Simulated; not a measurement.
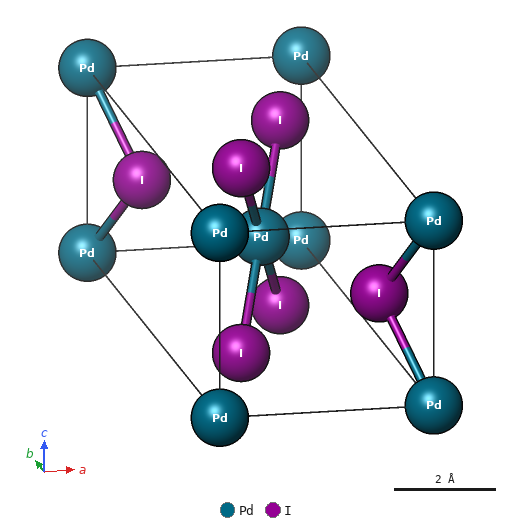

Drawn in the ball-and-stick manner and seen slightly off an axis. The lines enclose the conventional unit cell; boundary atoms appear with their images. Cell: a = 4.34 Å, b = 12.54 Å, c = 3.81 Å, α = 90.00°, β = 90.00°, γ = 90.00°.

Provenance: a generated cell, made by putting these elements into a known structure type (the compound may or may not exist in this form); not relaxed. An electronic-structure calculation with the program was run on it.

**Summary of the structure:**

It has the composition PdI₂. It belongs to space group Pnnm (No. 58) and has a primitive orthorhombic lattice. The cell has 6 atoms, namely 2 Pd, 4 I. Pd bonds to four I in a square planar arrangement at about 2.6 Å. Each I atom has two Pd in a bent arrangement at about 2.6 Å around it. The bonds build PdI2 chains along [001].

Method: DFT, PAW plane waves, HSE06; plane-wave cutoff 420 eV, k-points about 0.55 Å⁻¹ apart, cold smearing of 0.067 eV, no spin polarisation.

**Predict the gap.**

A semiconductor at this level, with a gap of 1.63 eV on the k-mesh.

**What net charge does each kind of atom have (Bader)?**

Pd +0.19 e; I -0.10 e.

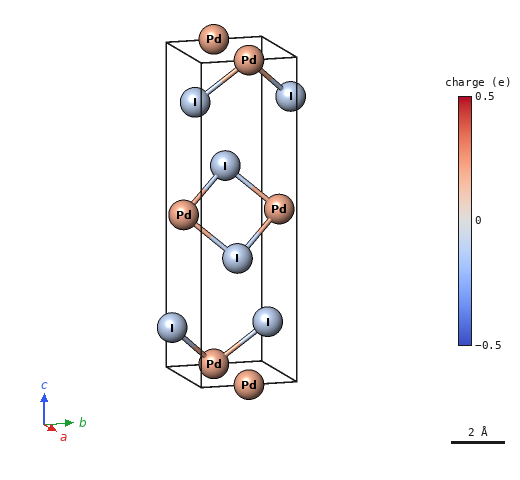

The atoms coloured by those charges. The run's cell of 6 atoms is drawn, so axes and origin can differ from the first picture.

**Is the structure relaxed at this level of theory?**

No. The largest force is 0.47 eV/Å, on I. The pressure is -0.3 GPa. The stress isn't hydrostatic: its largest component is 1.1 GPa in size.

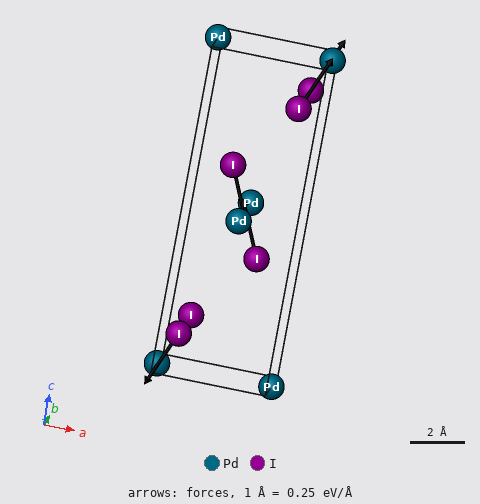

The forces as arrows. The run's cell of 6 atoms is drawn, so axes and origin can differ from the first picture.

Cost: the run behind this (6 atoms in its input) took 63 s (wall time) on 2 threads (processor not recorded). The program was a development build.
